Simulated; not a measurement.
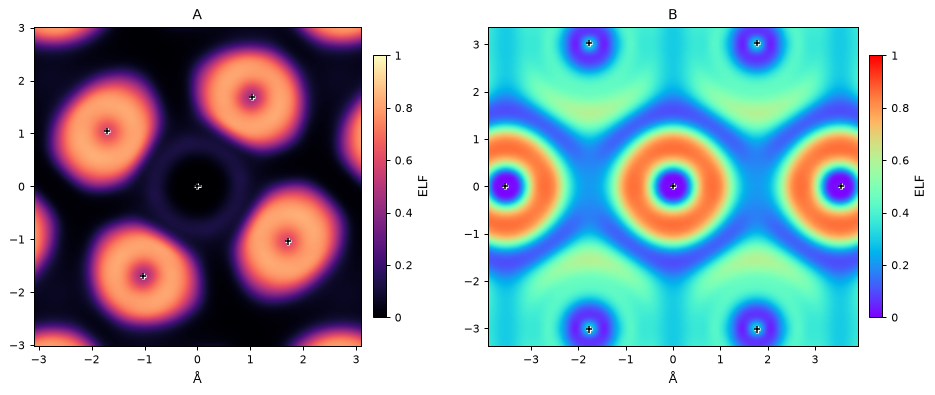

The electron localisation function of 2 systems, each on a plane through atoms (crosses mark nuclei in the plane).

The calculation used DFT r2SCAN, scalar-relativistic, plane waves, PAW.

System 1: ZnF$_{2}$, the (111) plane of the conventional cell. Space group Pnnm; a generated structure, not necessarily the stable one; computed pressure about 5 GPa in this cell.

```cif
data_structure
_symmetry_space_group_name_H-M 'P 1'
_symmetry_Int_Tables_number 1
_cell_length_a 4.5313
_cell_length_b 4.6854
_cell_length_c 3.0952
_cell_angle_alpha 90.000
_cell_angle_beta 90.000
_cell_angle_gamma 90.000
_cell_volume 65.71
loop_
_atom_site_label
_atom_site_type_symbol
_atom_site_fract_x
_atom_site_fract_y
_atom_site_fract_z
_atom_site_occupancy
Zn1 Zn 0.00000 0.00000 0.00000 1
Zn2 Zn 0.50000 0.50000 0.50000 1
F1 F 0.27550 0.32868 0.00000 1
F2 F 0.22450 0.82868 0.50000 1
F3 F 0.72450 0.67132 0.00000 1
F4 F 0.77550 0.17132 0.50000 1
```

System 2: LaBi, the (11̄0) plane of the conventional cell. Space group P4/mmm; a generated structure, not necessarily the stable one.

```cif
data_structure
_symmetry_space_group_name_H-M 'P 1'
_symmetry_Int_Tables_number 1
_cell_length_a 4.2756
_cell_length_b 4.2756
_cell_length_c 3.5499
_cell_angle_alpha 90.000
_cell_angle_beta 90.000
_cell_angle_gamma 90.000
_cell_volume 64.90
loop_
_atom_site_label
_atom_site_type_symbol
_atom_site_fract_x
_atom_site_fract_y
_atom_site_fract_z
_atom_site_occupancy
La1 La 0.00000 0.00000 0.00000 1
Bi1 Bi 0.50000 0.50000 0.50000 1
```

### Which map belongs to which system?

Panel A is system 1, ZnF$_{2}$: the plane holds Zn and F. Zn–F (1.98 Å): the ELF peaks at about 0.80 in the valence shell of F, 0.6 Å from its nucleus, and is about 0.15 at the midpoint; no localised pair shows between them. Panel B is system 2, LaBi: the plane holds La and Bi. La–Bi (3.51 Å): the ELF peaks at about 0.55 in the valence shell of Bi, 1.4 Å from its nucleus, and drops to about 0.15 between the two atoms (no shared electron pair shows on this line).

Timing: of two timed runs behind this (r2SCAN cell relaxation; inputs of 2 to 6 atoms), the shorter took 42 s of wall time and the longer 66 s, on 2 to 4 threads of Intel Xeon at 2.7 GHz. Launch command of the longer: `dft run input.yaml --threads 2 --pin off --max-ram 5120MiB --backend cpu --events-out ev --progress --plain --runs-dir out`. The hosts were shared, and the program was a development build.
